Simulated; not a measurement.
Run report: W, geometry relaxation (part 2 of 2)

Continued. System: W (R-3m, 2 atoms in the cell). Method: DFT with r2SCAN, PAW plane waves, no spin polarisation; cutoff 500 eV, 9×9×9 k-mesh, Gaussian smearing of 0.2579 eV. The structure is a generated one, with these elements put on the sites of a known structure type; it need not be a known phase.

Geometry of the input (Å; fractional positions):
```
1.7944  3.1079  0.0000
-1.7944  3.1079  0.0000
-1.7944  1.0360  3.1310
W  0.2380  0.5240  0.7140
W  0.7620  0.4760  0.2860
```

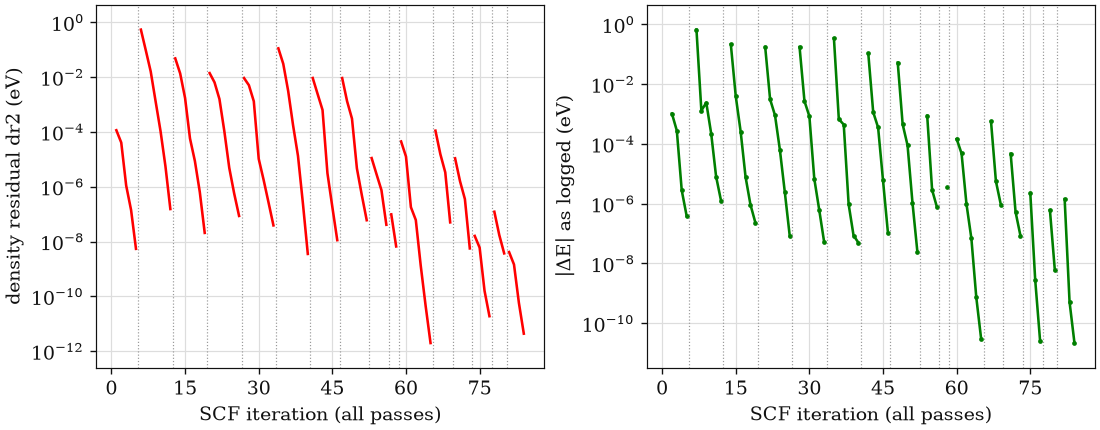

*Convergence of the self-consistent field: density residual dr2 and size of the energy change against the SCF iteration. The dotted lines part the SCF passes of the relaxation: geometry steps, rejected trials and re-solves on a re-selected basis.*

The 16 passes take 2 to 7 iterations each, 84 in all.

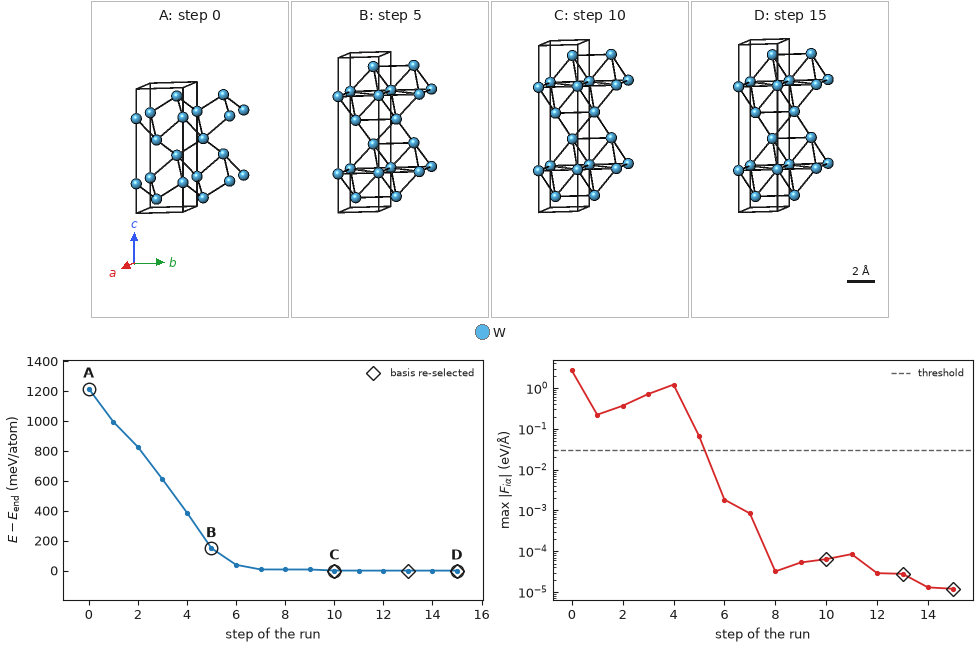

*Frames of the relaxation (ball-and-stick view of the cell 3 times as large as that of the calculation, set on its symmetry axes, repeated 1 × 2 × 1, seen slightly off an axis) above the curves, on which the letters mark them (the first geometry is step 0 here and step 1 in the log).*

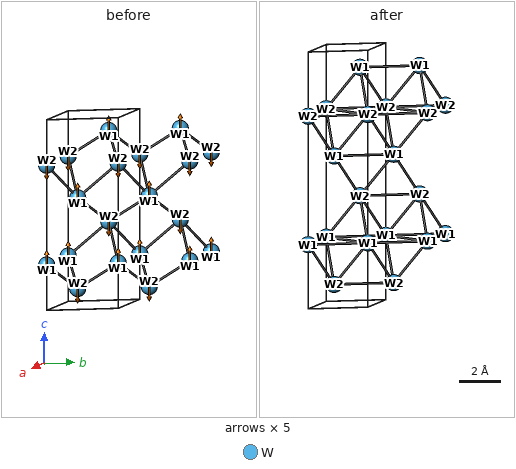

*Before (left) and after (right) the relaxation, at one scale (ball-and-stick view of the cell 3 times as large as that of the calculation, set on its symmetry axes, repeated 1 × 2 × 1, seen slightly off an axis). The orange arrows give the displacements (without the part carried along by the change of the cell), magnified 5 times.*

The largest moves relative to the cell, 0.15 Å, are those of W1 and W2. The volume changes by −6.5 %, with a = b 3.589 → 2.990 Å (−16.7 %), c 9.393 → 12.659 Å (+34.8 %). Among the contacts that change: W1–W1 3.589 → 2.990 Å, W1–W2 2.468 → 2.726 Å. Among the angles that change: W2–W1–W2 93.3° → 66.5°, W2–W1–W2 92.1° → 113.5°, W2–W1–W2 81.9° → 66.5°. The space group stays R-3m (No. 166). Over 12 geometry steps the energy falls by 1217 meV per atom. Largest force component: 2.7 eV/Å at the start, under 0.0001 eV/Å at the end. The pressure goes from 13.15 to 0.00 GPa. 2 further SCFs at an unchanged geometry re-selected the plane-wave basis for the new cell. The energy change given includes the shifts at the re-selections in mid-walk, which come without any move. A last SCF at the same geometry on a re-selected plane-wave basis shifts the energy by +0.0 meV per atom. (Atoms are counted from 1 in the order of the input.)

```
basis re-selected at this cell: Δ(F+E_penalty+E_count) = +7.027e-7 eV, ΔP = -0.000 GPa vs the last step (what re-selecting the basis moved, of the pressure what is left beyond the Pulay correction that the steps carried, after the strain that the cell walked since its last selection, with what the two solves' SCF thresholds leave and, on support functions, any second-order correction that the steps lacked; it is no measure of the basis error at this ecutwfc). This SCF's stress stands 4.67e-4 GPa from its target on what of the cell is left free (relax.cell.stress_tol is 5.00e-2 GPa) and its largest allowed force component is 1.22e-5 eV/Å (relax.f_tol is 3.00e-2 eV/Å): within both
SCF converged after 4 iterations
Free energy (F): -20793.689595 eV
Harris-Foulkes:  -20793.689595 eV  (|F-HF|=7.28e-12)
Internal energy: -20793.650478 eV  (E = F + TS)
E sigma→0 (E₀):  -20793.670037 eV
Entropy (-TS):   -0.039117 eV (-19.559 meV/atom)
Fermi energy:    21.483963 eV
--- Per-component energies (eV) ---
  E_band       = -210.427110
  E_kinetic    = 900.721836
  E_local      = -1259.014592  (includes V_loc(G=0)·N_el)
  E_nonlocal   = 3.138396
  E_hartree    = 451.662865
  E_xc         = -497.474273
  E_vxc        = -519.085419  (∫ρ·V_xc dr)
  E_paw        = -17186.399724  (= ΣΔE_a)
  E_vpaw       = -266.409151  (= ΣTr[D̂ρ^β])
  E_aug_tail   = -0.000105  (compensation charges beyond the density's cutoff)
  E_vtau       = 26.896148  (kinetic-family band-sum trace: ∫τ·v_τ [+ j·A + Jᵃ·Aᵃ] dr)
  E_ewald      = -3205.108984
  E_core_change = -1.175898  (= ΣΔE_core)
  E_smearing   = -0.039117  (= −TS)
  E_closure    = 0.000000  (closes the sum)
  Σ components = -20793.689595   (vs F -20793.689595, Δ=0.00e0)
--- Forces (eV/Å), atoms counted from 1 ---
  atom   1  W      0.00000000     0.00000000    -0.00001221
  atom   2  W     -0.00000000    -0.00000000     0.00001221
  max |Σ_I F_I| component: 7.06e-23 eV/Å
--- Stress (GPa, compression-positive) ---
        0.000119      -0.000000       0.000000
       -0.000000       0.000119      -0.000000
        0.000000      -0.000000       0.000467
  P = ⅓ Tr σ = 0.0002 GPa (0.002 kbar)
--- Band table (eV; the first three rows and the last of 85) ---
  k-point 0: bands = ["-54.2652", "-54.0565", "-18.6261", "-17.6513", "-17.6513", "-17.3116", "-17.3116", "-17.0014", "11.7962", "15.5794", "19.4393", "19.4393", "19.8396", "19.8396", "22.7204", "23.5167", "24.4391", "24.4391"]
  k-point 1: bands = ["-54.2590", "-54.0628", "-18.5809", "-17.6415", "-17.6415", "-17.3222", "-17.3222", "-17.0549", "11.9751", "15.6058", "19.5717", "19.5717", "19.9228", "19.9228", "22.4728", "23.0636", "24.2684", "24.2684"]
  k-point 2: bands = ["-54.2411", "-54.0812", "-18.4497", "-17.6129", "-17.6129", "-17.3527", "-17.3527", "-17.2071", "12.4920", "15.6397", "19.9524", "19.9524", "20.1635", "20.1635", "21.8578", "22.0133", "23.8273", "23.8273"]
  k-point 84: bands = ["-54.1130", "-54.1130", "-18.3000", "-18.2256", "-17.9579", "-17.8176", "-17.4281", "-17.3616", "17.1971", "17.4588", "17.8287", "17.8454", "19.7791", "20.2131", "23.5582", "23.8362", "25.4024", "25.6128"]
--- Relaxed structure (13 steps of the walk, 13 accepted, 3 SCFs on fresh bases) ---
  F+E_penalty+E_count = -20793.68959541 eV   max|allowed force component| = 1.221e-5 eV/Å   (the final SCF, on the basis selected at the relaxed cell)
  cell:  # Å, volume = 32.6668 Å³
    - [1.4949248923748777, 2.589285867092544, 9.648074028226676e-7]
    - [-1.4949248923748777, 2.589285867092544, 9.648074032291664e-7]
    - [-1.4949248923748777, 0.8630937167221505, 4.219657713509598]
  atoms:
    - { symbol: W, position: [0.2500000325216662, 0.4999999349566673, 0.7500000975649989] }
    - { symbol: W, position: [0.7499999674783336, 0.500000065043333, 0.24999990243500064] }
--- Löwdin populations: 2 sites ---
  site symbol       q [e]
     0      W     13.8569
     1      W     13.8569
  spilling = 0.010222 (of n_electrons = 28.000000)
--- Bader charges: 2 sites ---
  site symbol  charge [e]  shift [e]
     0      W      0.0000     0.0000
     1      W      0.0000     0.0000
  estimated error of the sums over rays = 3.6e-4 e
```

### Trajectory as extended XYZ (Å, eV, eV/Å), 16 frames, from step=1 to step=16
```
2
Lattice="1.7944 3.1079 0.0000 -1.7944 3.1079 0.0000 -1.7944 1.0360 3.1310" Properties=species:S:1:pos:R:3:forces:R:3 step=1 energy=-20791.25501 pressure_GPa=13.15
W    -1.7944    3.1079    2.2356    0.0000   0.0000   2.7039
W     0.0000    4.1439    0.8955    0.0000   0.0000  -2.7039
2
Lattice="1.7918 3.1036 0.0000 -1.7918 3.1036 0.0000 -1.7918 1.0345 3.2834" Properties=species:S:1:pos:R:3:forces:R:3 step=2 energy=-20791.69707 pressure_GPa=-3.79
W    -1.7918    3.1036    2.4512    0.0000   0.0000   0.2221
W     0.0000    4.1381    0.8323    0.0000   0.0000  -0.2221
2
Lattice="1.7371 3.0087 0.0000 -1.7371 3.0087 0.0000 -1.7371 1.0029 3.4365" Properties=species:S:1:pos:R:3:forces:R:3 step=3 energy=-20792.03403 pressure_GPa=-3.82
W    -1.7371    3.0087    2.5997    0.0000   0.0000  -0.3673
W     0.0000    4.0117    0.8368    0.0000   0.0000   0.3673
2
Lattice="1.6799 2.9097 0.0000 -1.6799 2.9097 0.0000 -1.6799 0.9699 3.5895" Properties=species:S:1:pos:R:3:forces:R:3 step=4 energy=-20792.46536 pressure_GPa=-2.61
W    -1.6799    2.9097    2.7318    0.0000   0.0000  -0.7109
W     0.0000    3.8796    0.8577    0.0000   0.0000   0.7109
2
Lattice="1.6211 2.8079 0.0000 -1.6211 2.8079 0.0000 -1.6211 0.9360 3.7425" Properties=species:S:1:pos:R:3:forces:R:3 step=5 energy=-20792.91284 pressure_GPa=0.33
W    -1.6211    2.8079    2.8585    0.0000   0.0000  -1.2156
W     0.0000    3.7438    0.8839    0.0000   0.0000   1.2156
2
Lattice="1.5593 2.7008 0.0000 -1.5593 2.7008 0.0000 -1.5593 0.9003 3.8952" Properties=species:S:1:pos:R:3:forces:R:3 step=6 energy=-20793.39033 pressure_GPa=4.16
W    -1.5593    2.7008    2.9237    0.0000   0.0000  -0.0675
W     0.0000    3.6011    0.9715    0.0000   0.0000   0.0675
2
Lattice="1.5154 2.6248 0.0000 -1.5154 2.6248 0.0000 -1.5154 0.8749 4.0475" Properties=species:S:1:pos:R:3:forces:R:3 step=7 energy=-20793.61167 pressure_GPa=6.21
W    -1.5154    2.6248    3.0357    0.0000   0.0000  -0.0018
W     0.0000    3.4997    1.0118    0.0000   0.0000   0.0018
2
Lattice="1.5004 2.5988 0.0000 -1.5004 2.5988 0.0000 -1.5004 0.8663 4.1999" Properties=species:S:1:pos:R:3:forces:R:3 step=8 energy=-20793.67410 pressure_GPa=-1.21
W    -1.5004    2.5988    3.1499    0.0000   0.0000   0.0008
W     0.0000    3.4651    1.0500    0.0000   0.0000  -0.0008
2
Lattice="1.4974 2.5935 0.0000 -1.4974 2.5935 0.0000 -1.4974 0.8645 4.1980" Properties=species:S:1:pos:R:3:forces:R:3 step=9 energy=-20793.67473 pressure_GPa=0.08
W    -1.4974    2.5935    3.1485    0.0000   0.0000   0.0000
W     0.0000    3.4581    1.0495    0.0000   0.0000   0.0000
2
Lattice="1.4976 2.5939 0.0000 -1.4976 2.5939 0.0000 -1.4976 0.8646 4.1980" Properties=species:S:1:pos:R:3:forces:R:3 step=10 energy=-20793.67473 pressure_GPa=-0.00
W    -1.4976    2.5939    3.1485    0.0000   0.0000  -0.0001
W     0.0000    3.4585    1.0495    0.0000   0.0000   0.0001
2
Lattice="1.4976 2.5939 0.0000 -1.4976 2.5939 0.0000 -1.4976 0.8646 4.1980" Properties=species:S:1:pos:R:3:forces:R:3 step=11 energy=-20793.68855 pressure_GPa=0.66
W    -1.4976    2.5939    3.1485    0.0000   0.0000  -0.0001
W     0.0000    3.4585    1.0495    0.0000   0.0000   0.0001
2
Lattice="1.4956 2.5905 0.0000 -1.4956 2.5905 0.0000 -1.4956 0.8635 4.2144" Properties=species:S:1:pos:R:3:forces:R:3 step=12 energy=-20793.68952 pressure_GPa=0.13
W    -1.4956    2.5905    3.1608    0.0000   0.0000  -0.0001
W     0.0000    3.4541    1.0536    0.0000   0.0000   0.0001
2
Lattice="1.4950 2.5894 0.0000 -1.4950 2.5894 0.0000 -1.4950 0.8631 4.2191" Properties=species:S:1:pos:R:3:forces:R:3 step=13 energy=-20793.68958 pressure_GPa=0.02
W    -1.4950    2.5894    3.1643    0.0000   0.0000   0.0000
W     0.0000    3.4525    1.0548    0.0000   0.0000   0.0000
2
Lattice="1.4950 2.5894 0.0000 -1.4950 2.5894 0.0000 -1.4950 0.8631 4.2191" Properties=species:S:1:pos:R:3:forces:R:3 step=14 energy=-20793.68960 pressure_GPa=0.02
W    -1.4950    2.5894    3.1643    0.0000   0.0000   0.0000
W     0.0000    3.4525    1.0548    0.0000   0.0000   0.0000
2
Lattice="1.4949 2.5893 0.0000 -1.4949 2.5893 0.0000 -1.4949 0.8631 4.2197" Properties=species:S:1:pos:R:3:forces:R:3 step=15 energy=-20793.68960 pressure_GPa=0.00
W    -1.4949    2.5893    3.1647    0.0000   0.0000   0.0000
W     0.0000    3.4524    1.0549    0.0000   0.0000   0.0000
2
Lattice="1.4949 2.5893 0.0000 -1.4949 2.5893 0.0000 -1.4949 0.8631 4.2197" Properties=species:S:1:pos:R:3:forces:R:3 step=16 energy=-20793.68959 pressure_GPa=0.00
W    -1.4949    2.5893    3.1647    0.0000   0.0000   0.0000
W     0.0000    3.4524    1.0549    0.0000   0.0000   0.0000
```

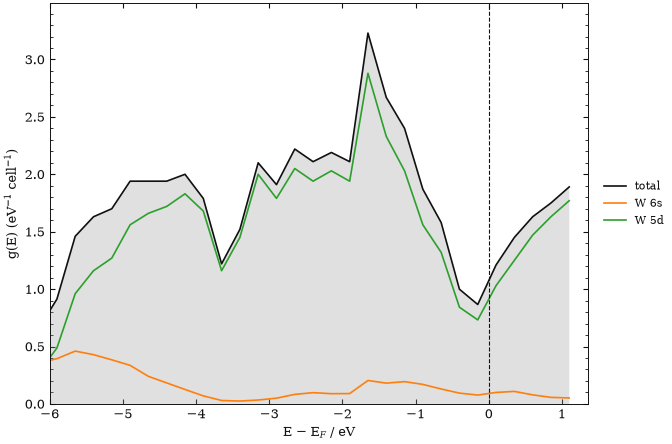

*Density of states (projected on Löwdin-orthogonalised atomic shells), with energies from the Fermi level.*

There are states at the Fermi level: a metal at this level of theory. The curves stop near 1.1 eV above the Fermi level, where the computed bands end.

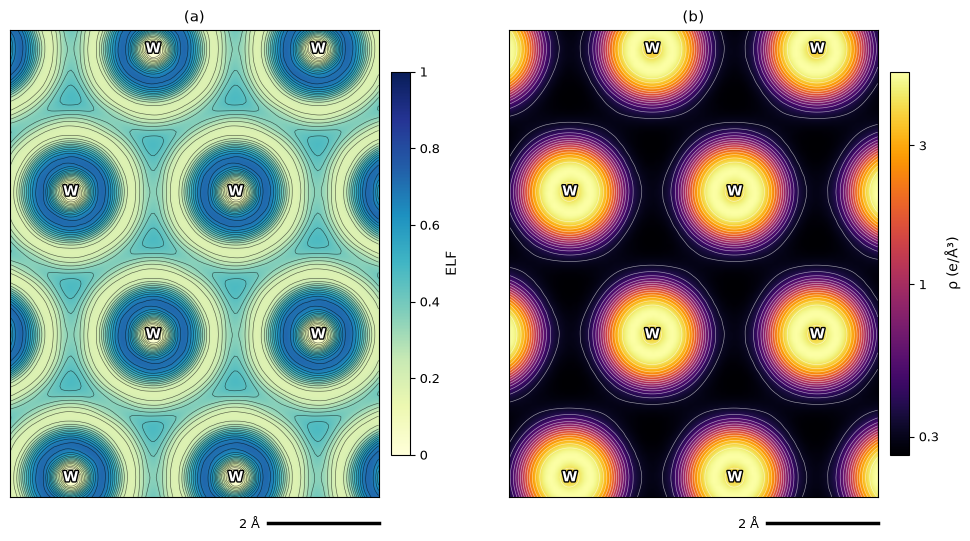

*(a) ELF; (b) valence charge density (pseudo) on the (001) plane of the calculation cell.*

The plane passes through W nuclei. W–W (2.99 Å): the density is about 0.29 e/Å³ at the midpoint; the ELF is about 0.35 at the midpoint, as expected for metallic bonding. Away from the nuclei the density in this plane falls to 0.26 e/Å³ at its lowest. The strong features right at W lie inside the PAW spheres (semicore, d or f shells) and say nothing about bonding. The plotted fields are those of the smooth pseudo-waves, so they aren't physical inside the PAW spheres.

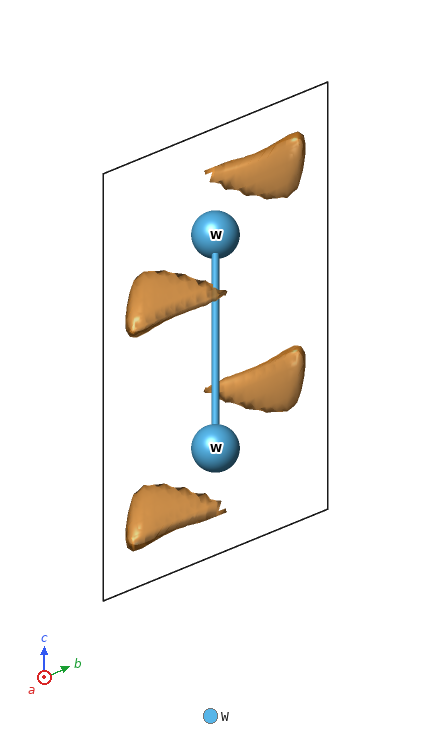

*Isosurface of the ELF at 0.5 (orange), seen along the a axis. Only the valence region is drawn (cores and ρ < 0.01 e/Å³ removed). Sticks mark near contacts. The outline is the calculation cell.*

Along the contacts the grid gives the following. W–W (2.73 Å): the ELF is about 0.40 at the midpoint (metallic bonding.

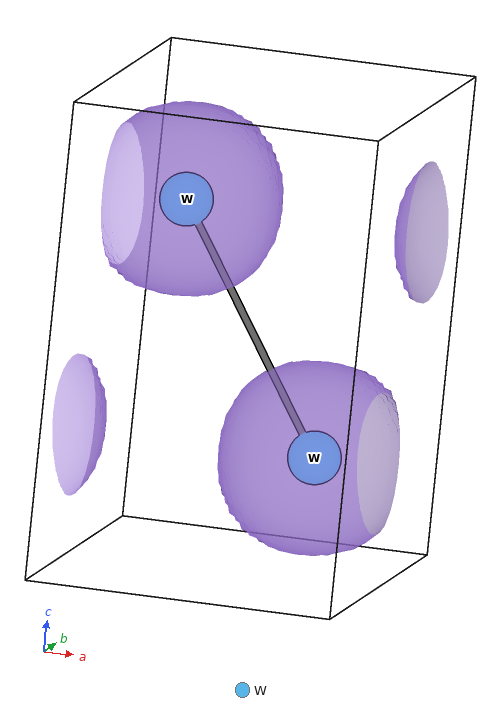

*Isosurface of the valence electron density at 1 e/Å³ (purple), seen slightly off an axis. Sticks mark near contacts. The outline is the calculation cell.*

At this value the density breaks into separate islands; it holds about 65 % of the electrons treated as valence (semicore included). It is pinched off along the W–W (2.73 Å) and W–W (2.99 Å) contacts. On the grid the lowest density along these lines, outside the cores, is 0.43 e/Å³ (W–W, 2.73 Å) and 0.29 e/Å³ (W–W, 2.99 Å).

### Key numbers

```json
{"quantity": "outcome", "value": "converged"}
{"quantity": "space group (tolerance 0.01 Å)", "value": "R-3m (166)"}
{"quantity": "electrons treated", "value": "28"}
{"quantity": "free energy", "value": "−20793.6896 eV"}
{"quantity": "Fermi energy", "value": "21.484 eV"}
{"quantity": "pressure", "value": "0.00 GPa"}
{"quantity": "final volume", "value": "32.67 Å³"}
{"quantity": "electronic character", "value": "metal"}
{"quantity": "largest force (length of the vector) at the end", "value": "under 0.001 eV/Å"}
{"quantity": "final cell", "value": "a = 2.990 Å, b = 2.990 Å, c = 4.559 Å, α = 70.86°, β = 90.00°, γ = 60.00°"}
{"quantity": "wall time", "value": "78 s (CPU time 2.6 min)"}
{"quantity": "peak memory", "value": "0.44 GiB"}
```

Warnings of the run: the structure was made exactly symmetric. Spin–orbit coupling is left out, which matters for W.

Hardware: 2 threads of Arm Neoverse V1. The host was shared with other jobs. The program was a development build.
